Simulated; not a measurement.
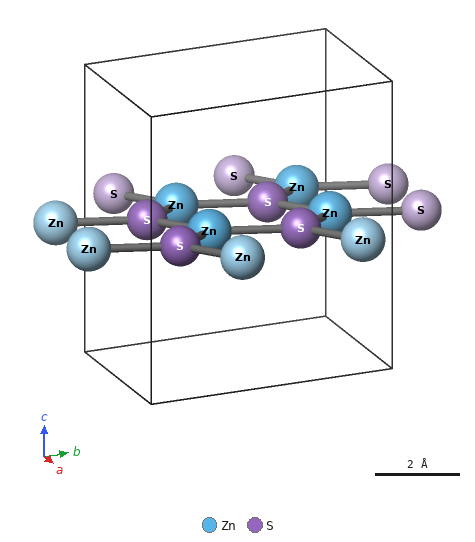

Fig. 1: The starting structure (ball-and-stick view of the 2 × 2 repeat of the cell, with the vacuum cut short, seen slightly off an axis; neighbours outside the cell are drawn fainter). Near neighbours in the crystal (not all of them lie inside the picture): Zn has 3 S at 2.24 Å; S has 3 Zn at 2.24 Å.

**Geometry relaxation of ZnS**

The run: geometry relaxation of ZnS (slab, 2 atoms in the cell). Method and program: DFT PBE, scalar-relativistic, plane waves, PAW, no spin polarisation.

The input
```yaml
crystal:
  lattice:
    - [3.8860871382, 3.112e-07, 0.0]
    - [-1.9430438386, 3.3654500274, 0.0]
    - [0.0, 0.0, 24.73887208]
  atoms:
    - { symbol: Zn, position: [0.3333333333, 0.6666666667, 0.3732829522] }
    - { symbol: S, position: [0.6666666667, 0.3333333333, 0.3732925578] }
  periodic: [true, true, false]
basis:
  ecutwfc: 420
kpoints:
  mp_grid: { grid: [6, 6, 1] }
hamiltonian:
  xc: pbe
scf:
  occupations: { method: gaussian, width: 0.02 }
output:
  forces: true
  stress: true
  eigenvalues: true
  write_density: true
  write_potential: true
  elf: true
  volumetric_format: npy
relax:
  adjacent_minimum: "off"
  f_tol: 0.005
  max_steps: 80
  cell: { stress_2d_tol: 0.02 }
```

Machine: 4 threads of AMD EPYC (Zen 3), 24 GiB of memory available, shared host.

Launch command:
```bash
dft run input.yaml --threads 4 --pin off --max-ram 11264MiB --backend cpu --events-out ev --progress --plain --runs-dir out
```

The program's output
```
Warning: the atoms were moved onto the symmetric positions of the space group found under crystal.symmetry.tolerance 1.0e-5 (fractional; no operation is sought that the atoms, as they stand in a round, miss by more than twice it, and no atom is moved by as much as it), and the run uses the moved positions. Before a round's move an operation carried an atom to 2.38e-4 Å from where it should land, the largest such distance. Atom 0 (counting from 0) moved farthest, by 1.19e-4 Å; the longest move in fractions of the cell, of whichever atom, is 0.48 of the tolerance, in 1 round. To run the atoms as typed, lower crystal.symmetry.tolerance until the operations that they miss are no longer found, or set crystal.symmetry.detect: false (a key that needs symmetry detection or time reversal refuses this as the deck is read). The positions used, in the order of the run's atom list: position: [0.3333333333333333, 0.6666666666666666, 0.373287755]; position: [0.6666666666666666, 0.3333333333333333, 0.373287755]; The lattice was moved too: crystal.lattice keeps the space group found at crystal.symmetry.tolerance 1.0e-5 only nearly: the operation that it misses by the most changes a squared length by the fraction 4.22e-12. The run uses the lattice that is a stretch of the typed one, with no rotation, onto the one that keeps every operation to a double's rounding (on a very oblique basis the stretch itself rounds by more); the deck's lattice vector that moved farthest moved by 4.16e-12 Å. To run the lattice as typed, set crystal.symmetry.detect: false, as for the atoms. crystal.lattice made exact, in Å and degrees: [[3.886087138199325, 3.1119589737566904e-7, 0.0], [-1.9430438386032154, 3.3654500274026358, 0.0], [0.0, 0.0, 24.73887208]]. Pasted over the deck's crystal.lattice, beside positions in fractional coordinates, it runs the same cell (given as lengths and angles, that cell in the form's own orientation, a rigid turn of the misfit's size from the one run here, for which a checkpoint.post_process_only pass over this run's state can be refused: where this run relaxes nothing, give such a pass this deck's own crystal.lattice, as typed; behind a relaxation, as crystal.lattice, the state's own cell, identity.cell in its checkpoint.json), and a matrix so pasted ends this notice, except on a very skew basis of the lattice, where the rounding of the pasted numbers themselves can read as a misfit: the cell is then moved again, and that move is told again. The lattice as run is in this notice's lattice.as_run_ang field (Run.prep()["deck_notices"] in Python, the deck_notice line of an events file, deck_notices of dft run --dry-run=json, or deck_notices in record.json in the deck's checkpoint.write directory).
Engine: dft, x86_64-unknown-linux-gnu
Pseudopotentials: kind: paw
Pseudopotential: Zn, paw, valence charge 12, recommended cutoff 420 eV (normal), Zn.paw
Pseudopotential: S, paw, valence charge 6, recommended cutoff 420 eV (normal), S.paw
Functional definition: PBE
  parameter kappa = 0.804
  parameter beta = 0.06672455060314922
  exchange = pbe_x(kappa = kappa, mu = beta*pi^2/3)
  correlation = pbe_c(beta = beta)
Crystal: 2 atoms, lattice volume = 323.546 Å³
Basis set: ecut = 420 eV, 6359 PW (Γ), exchange–correlation on 54×54×360 points (8 copies of the dense FFT grid, shifted against one another)
Bands: 13, of which v1, the nominal top of the filled ones, is band 9 counted from 1 (8 counted from 0)
Symmetry: 12 space group operations
Space group: P-6m2 (ITA 187), of the structure as read, at distance tolerance 6.9e-5 Å
k-points: 7 of 36 (time reversal used)
Non-local potential: Zn, projectors of the file, l = 0: 2, l = 1: 2, l = 2: 3, l = 3: 1
Non-local potential: S, projectors of the file, l = 0: 2, l = 1: 2, l = 2: 2
PAW form: soft (Blöchl's): semilocal exchange-correlation on the pseudo side does not see the compensation charge
PAW one-centre angular grid: Zn, 590 points (default); XC on 64 Gauss nodes
PAW one-centre angular grid: S, 110 points (default); XC on 64 Gauss nodes
Initial density: superposition of atomic densities (neutral atoms: chi_scale 0, normalization atom), corrected by the library's trained network
Initial wavefunctions: pseudopotential atomic-orbital guess
Functional: x = pbe(κ = 0.804, μ = 0.2195149727645171), c = pbe(β = 0.06672455060314922)
SCF iter   1: F=—  HF=-4222.274794 eV  |F-HF|=—  |Δ(HF+E_count)|=         —  Δρ=7.67e-4  dr2=1.94e-3  ethr=1.77e-3  ⟨swp⟩=11.3  Hψ=789  notcnv=0
preconditioner: auto → none  [insulator: Δε(μ)=2.537 eV  Ē_g=11.170 eV  σ=0.020 eV  W_gap=1.00  n_scr=12 (ndim 8)  ℏωp=8.8 eV  f_vac=0.817  D(μ)=0.00/eV (n_scr^D=0)  ε∞_Penn≈1.6]
SCF iter   2: F=—  HF=-4222.277649 eV  |F-HF|=—  |Δ(HF+E_count)|=   2.85e-3  Δρ=3.72e-4  dr2=3.28e-4  ethr=1.08e-5  ⟨swp⟩=4.0  Hψ=328  notcnv=0
SCF iter   3: F=—  HF=-4222.278253 eV  |F-HF|=—  |Δ(HF+E_count)|=   6.03e-4  Δρ=2.31e-4  dr2=1.17e-4  ethr=1.82e-6  ⟨swp⟩=3.0  Hψ=196  notcnv=0
SCF iter   4: F=—  HF=-4222.278417 eV  |F-HF|=—  |Δ(HF+E_count)|=   1.65e-4  Δρ=5.37e-5  dr2=9.11e-6  ethr=6.51e-7  ⟨swp⟩=3.3  Hψ=224  notcnv=0
SCF iter   5: F=—  HF=-4222.278425 eV  |F-HF|=—  |Δ(HF+E_count)|=   8.18e-6  Δρ=2.40e-5  dr2=3.20e-6  ethr=5.06e-8  ⟨swp⟩=2.6  Hψ=186  notcnv=0
iter 6 did not close the SCF: its close was put off until two iterations running show no level that it waits for move by more than its bar (scf_convergence_deferred on its scf_iter line)
SCF iter   6: F=-4222.278430 eV  HF=-4222.278430 eV  |F-HF|=5.28e-8  |Δ(HF+E_count)|=   4.47e-6  Δρ=3.55e-6  dr2=2.42e-8  ethr=5.56e-10  ⟨swp⟩=16.9  Hψ=1079  notcnv=0
iter 7 did not close the SCF: its close was put off until two iterations running show no level that it waits for move by more than its bar (scf_convergence_deferred on its scf_iter line)
SCF iter   7: F=-4222.278430 eV  HF=-4222.278430 eV  |F-HF|=5.32e-9  |Δ(HF+E_count)|=   5.56e-8  Δρ=5.70e-7  dr2=8.67e-10  ethr=1.34e-10  ⟨swp⟩=9.6  Hψ=700  notcnv=0
SCF iter   8: F=-4222.278430 eV  HF=-4222.278430 eV  |F-HF|=2.04e-10  |Δ(HF+E_count)|=   5.51e-9  Δρ=7.70e-8  dr2=2.34e-11  ethr=4.82e-12  ⟨swp⟩=6.6  Hψ=580  notcnv=0
SCF 1 converged in 8 iterations: F = -4222.278430 eV  dr2 = 2.34e-11
  greatest PAW one-centre occupation: 0.986 electrons in one spin orbital (limit 2), on the Zn atom at site 0 (counted from 0), in its partial waves of l = 2
relax step   1: F+E_penalty+E_count = -4222.27842977 eV  Δ(F+E_penalty+E_count) = +0.000e0 eV  max|allowed force component| = 1.665e-16 eV/Å  Δτ_max = 0.0000 Å  P = +0.002 N/m  Ω = 323.546 Å³  fix = [c, alpha, beta]  reactions: c +0.000 N/m  (8 SCF iters, dr2 threshold 1.00e-7 eV, accepted)
Initial density: handed on by an earlier stage of this run
Initial wavefunctions: pseudopotential atomic-orbital guess (no wavefunctions were taken with the density)
iter 1 solved again at ethr=1.56e-6 eV; its pass at ethr=3.10e-3 eV (dr2=2.81e-4 eV) is discarded
SCF iter   1: F=—  HF=-4222.278460 eV  |F-HF|=—  |Δ(HF+E_count)|=         —  Δρ=1.16e-6  dr2=2.92e-9  ethr=1.56e-6  ⟨swp⟩=4.3  Hψ=1147  notcnv=0
eigensolver tolerance schedule: the retry pair's looser diagonalisation over-reported the residual by 96325.68 of it (diagonalisation noise at an unbounded share of the residual, at the tolerance the schedule requests for it); recorded, not acted on — ethr = c·dr2/N_el stays at c = 1.0e-1
preconditioner: auto → none  [insulator: Δε(μ)=2.549 eV  Ē_g=11.202 eV  σ=0.020 eV  W_gap=1.00  n_scr=12 (ndim 8)  ℏωp=8.8 eV  f_vac=0.815  D(μ)=0.00/eV (n_scr^D=0)  ε∞_Penn≈1.6]
SCF iter   2: F=—  HF=-4222.278430 eV  |F-HF|=—  |Δ(HF+E_count)|=   3.01e-5  Δρ=8.61e-7  dr2=2.71e-9  ethr=1.62e-11  ⟨swp⟩=5.7  Hψ=350  notcnv=0
SCF iter   3: F=—  HF=-4222.278430 eV  |F-HF|=—  |Δ(HF+E_count)|=  7.02e-10  Δρ=4.72e-7  dr2=6.02e-10  ethr=1.51e-11  ⟨swp⟩=2.1  Hψ=151  notcnv=0
SCF iter   4: F=—  HF=-4222.278430 eV  |F-HF|=—  |Δ(HF+E_count)|=  9.09e-11  Δρ=3.45e-7  dr2=3.08e-10  ethr=3.35e-12  ⟨swp⟩=1.1  Hψ=98  notcnv=0
SCF iter   5: F=—  HF=-4222.278430 eV  |F-HF|=—  |Δ(HF+E_count)|=  3.64e-11  Δρ=2.03e-7  dr2=9.51e-11  ethr=1.71e-12  ⟨swp⟩=2.1  Hψ=115  notcnv=0
SCF iter   6: F=—  HF=-4222.278430 eV  |F-HF|=—  |Δ(HF+E_count)|=  9.09e-13  Δρ=8.69e-8  dr2=1.65e-11  ethr=1.00e-12  ⟨swp⟩=1.7  Hψ=124  notcnv=0
SCF iter   7: F=—  HF=-4222.278430 eV  |F-HF|=—  |Δ(HF+E_count)|=  6.37e-12  Δρ=4.62e-8  dr2=5.07e-12  ethr=1.00e-12  ⟨swp⟩=1.3  Hψ=93  notcnv=0
SCF iter   8: F=-4222.278430 eV  HF=-4222.278430 eV  |F-HF|=1.09e-11  |Δ(HF+E_count)|=  1.82e-12  Δρ=2.80e-8  dr2=1.63e-12  ethr=1.00e-12  ⟨swp⟩=9.7  Hψ=596  notcnv=0
SCF 2 converged in 8 iterations: F = -4222.278430 eV  dr2 = 1.63e-12
relax step   2: F+E_penalty+E_count = -4222.27842977 eV  Δ(F+E_penalty+E_count) = -1.819e-12 eV  max|allowed force component| = 1.943e-16 eV/Å  Δτ_max = 0.0000 Å  P = +0.002 N/m  Ω = 323.546 Å³  fix = [c, alpha, beta]  reactions: c +0.000 N/m  stress off target by 2.46e-3 N/m on what of the cell is left free  SCF on the basis re-selected at this cell (its energy is not comparable with the rows above)  (8 SCF iters)
```

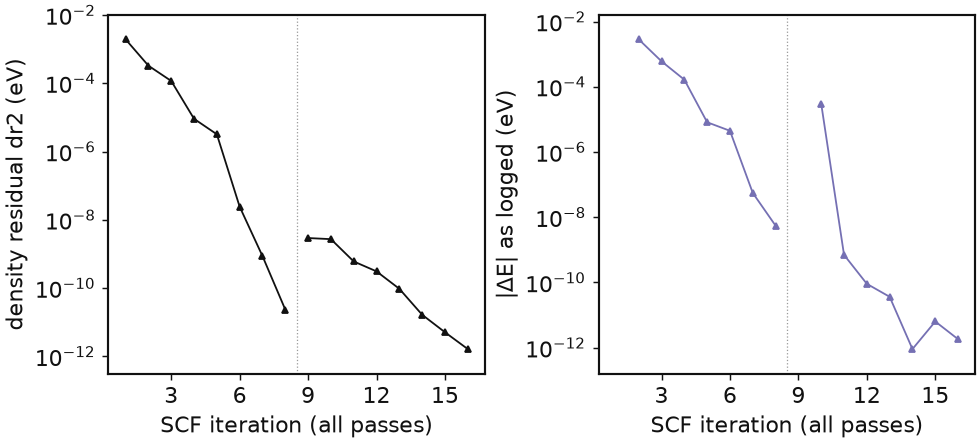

Fig. 2: Convergence of the self-consistent field: density residual dr2 and size of the energy change against the SCF iteration. The dotted lines part the SCF passes of the relaxation: geometry steps, rejected trials and re-solves on a re-selected basis. The passes take 8 and 8 iterations.

```
basis re-selected at this cell: Δ(F+E_penalty+E_count) = -1.819e-12 eV, ΔP = +0.000 N/m vs the last step (what re-selecting the basis moved, of the pressure what is left beyond the Pulay correction that the steps carried, after the strain that the cell walked since its last selection, with what the two solves' SCF thresholds leave and, on support functions, any second-order correction that the steps lacked; it is no measure of the basis error at this ecutwfc). This SCF's stress stands 2.46e-3 N/m from its target on what of the cell is left free (relax.cell.stress_2d_tol is 2.00e-2 N/m) and its largest allowed force component is 1.94e-16 eV/Å (relax.f_tol is 5.00e-3 eV/Å): within both
SCF converged after 8 iterations
Free energy (F): -4222.278430 eV
Harris-Foulkes:  -4222.278430 eV  (|F-HF|=1.09e-11)
Internal energy: -4222.278430 eV  (E = F + TS)
E sigma→0 (E₀):  -4222.278430 eV
Fermi energy:    -4.773991 eV
--- Per-component energies (eV) ---
  E_band       = -200.229222
  E_kinetic    = 237.276263
  E_local      = -14569.532461  (includes V_loc(G=0)·N_el)
  E_nonlocal   = 642.032023
  E_hartree    = 7014.874461
  E_xc         = -233.662878
  E_vxc        = -138.431902  (∫ρ·V_xc dr)
  E_paw        = -2427.922813  (= ΣΔE_a)
  E_vpaw       = -401.321683  (= ΣTr[D̂ρ^β])
  E_aug_tail   = -0.000359  (compensation charges beyond the density's cutoff)
  E_ewald      = 5114.657334
  E_smearing   = -0.000000  (= −TS)
  E_closure    = 0.000000  (closes the sum)
  Σ components = -4222.278430   (vs F -4222.278430, Δ=0.00e0)
--- Forces (eV/Å), atoms counted from 1 ---
  atom   1  Zn     0.00000000    -0.00000000     0.00000000
  atom   2  S     -0.00000000     0.00000000     0.00000000
  max |Σ_I F_I| component: 2.04e-16 eV/Å
--- 2D stress c σ (N/m, compression-positive) ---
        0.002459      -0.000000       0.000000
       -0.000000       0.002459       0.000000
        0.000000       0.000000       0.000000
  P = ½ c Tr σ = 0.0025 N/m
--- Band table (eV; the first three rows and the last of 7) ---
  k-point 0: bands = ["-18.1438", "-12.2714", "-12.2714", "-11.6645", "-11.6645", "-11.5656", "-7.6165", "-6.0487", "-6.0487", "-3.4994", "-0.5219 (-0.5240°)", "-0.4273", "0.5594"]
  k-point 1: bands = ["-17.9878", "-12.2691", "-12.1934", "-11.7052", "-11.6690", "-11.5529", "-7.4841", "-7.3457", "-6.4800", "-2.3406", "-0.2939 (-0.2948°)", "-0.1741", "0.7641"]
  k-point 2: bands = ["-17.6424", "-12.1846", "-12.0195", "-11.7786", "-11.6779", "-11.5235", "-9.3428", "-7.2180", "-6.7144", "-1.8210", "-0.7551", "0.5737", "1.4955"]
  k-point 6: bands = ["-17.3564", "-12.0633", "-11.8583", "-11.8035", "-11.7095", "-11.2876", "-10.0049", "-9.0372", "-6.1342", "-1.1544", "0.4511", "1.6096", "2.6290"]
  ° read free of the cell's end (the report's vacuum.weakly_bound_levels)
--- Relaxed structure (1 steps of the walk, 1 accepted, 1 SCFs on fresh bases) ---
  F+E_penalty+E_count = -4222.27842977 eV   max|allowed force component| = 1.943e-16 eV/Å   (the final SCF, on the basis selected at the relaxed cell)
  cell:  # Å, volume = 323.5457 Å³
    - [3.886087138199325, 3.1119589737566904e-7, 0.0]
    - [-1.9430438386032154, 3.3654500274026358, 0.0]
    - [0.0, 0.0, 24.73887208]
  atoms:
    - { symbol: Zn, position: [0.33333333333333337, 0.6666666666666666, 0.37328775500000005] }
    - { symbol: S, position: [0.6666666666666667, 0.3333333333333333, 0.37328775500000005] }
```

Trajectory as extended XYZ (Å, eV, eV/Å), 2 frames, from step=1 to step=2
```
2
Lattice="3.8861 0.0000 0.0000 -1.9430 3.3655 0.0000 0.0000 0.0000 24.7389" Properties=species:S:1:pos:R:3:forces:R:3 step=1 energy=-4222.27843
Zn    0.0000    2.2436    9.2347    0.0000   0.0000   0.0000
S     1.9430    1.1218    9.2347    0.0000   0.0000   0.0000
2
Lattice="3.8861 0.0000 0.0000 -1.9430 3.3655 0.0000 0.0000 0.0000 24.7389" Properties=species:S:1:pos:R:3:forces:R:3 step=2 energy=-4222.27843
Zn    0.0000    2.2436    9.2347    0.0000   0.0000   0.0000
S     1.9430    1.1218    9.2347    0.0000   0.0000   0.0000
```

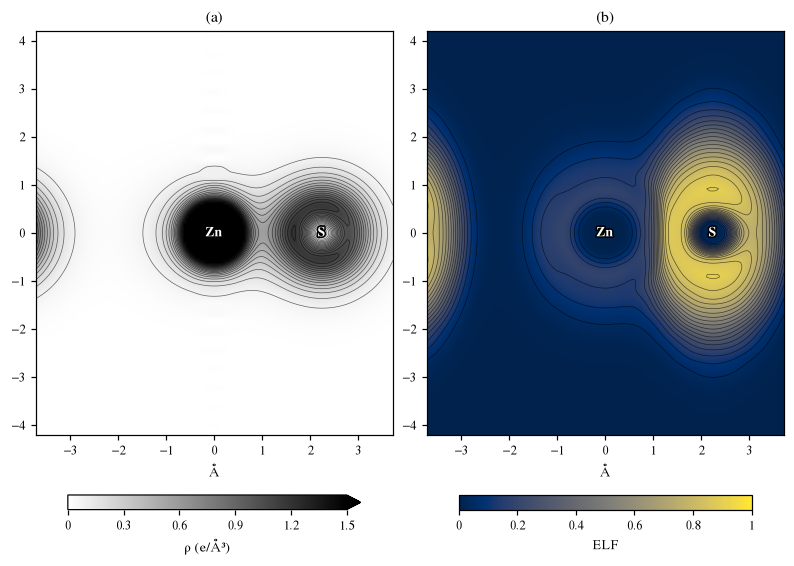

Fig. 3: (a) valence electron density; (b) electron localisation function on the (110) plane of the calculation cell, a cut from vacuum to vacuum. Zn–S (2.24 Å): ρ at the midpoint is about 0.6 e/Å³; the ELF is about 0.60 at the midpoint. The density dies away to nearly zero in the vacuum. In a PAW calculation such maps are meaningful between the atoms, not at the nuclei.

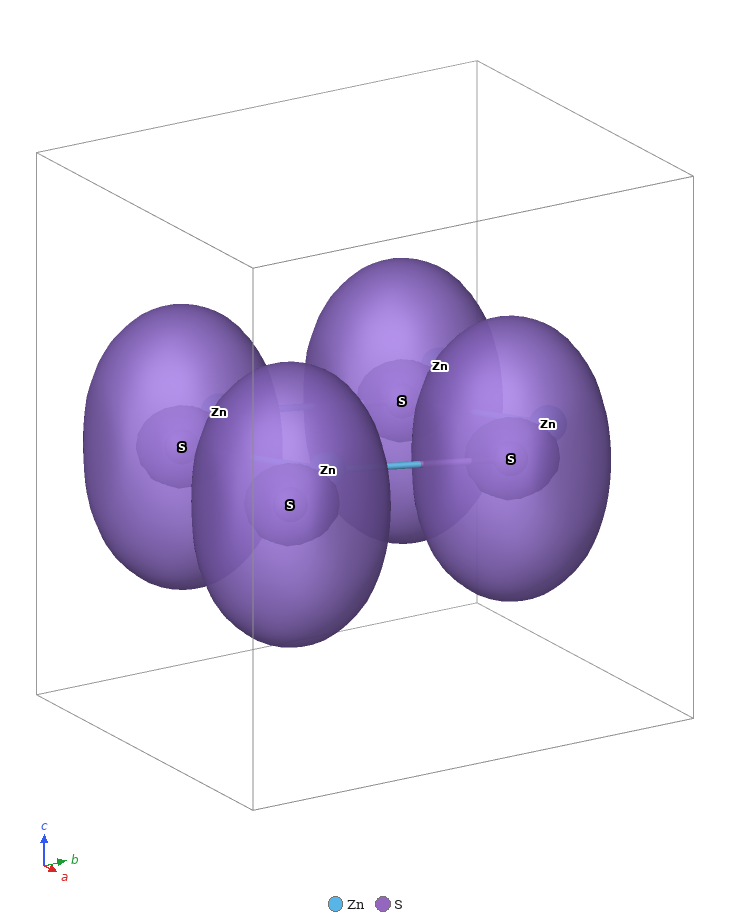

Fig. 4: Isosurface of the ELF at 0.65 (purple), seen slightly off an axis. Core shells and regions of very low density are left out. Sticks mark near contacts. Counts are for one cell; the picture repeats the cell along the surface. Profiles from the grid: Zn–S (2.24 Å): the ELF is about 0.60 at the midpoint.

Key numbers

- outcome: converged
- electrons treated: 18
- free energy: −4222.2784 eV
- Fermi energy: −4.774 eV
- gap on the k-point mesh: 2.55 eV
- final volume: 323.55 Å³
- largest force (length of the vector) at the end: under 0.001 eV/Å
- wall time: 2.6 s (CPU time 9.1 s)
- peak memory: 0.59 GiB

Notes

The program warns: the structure was made exactly symmetric.
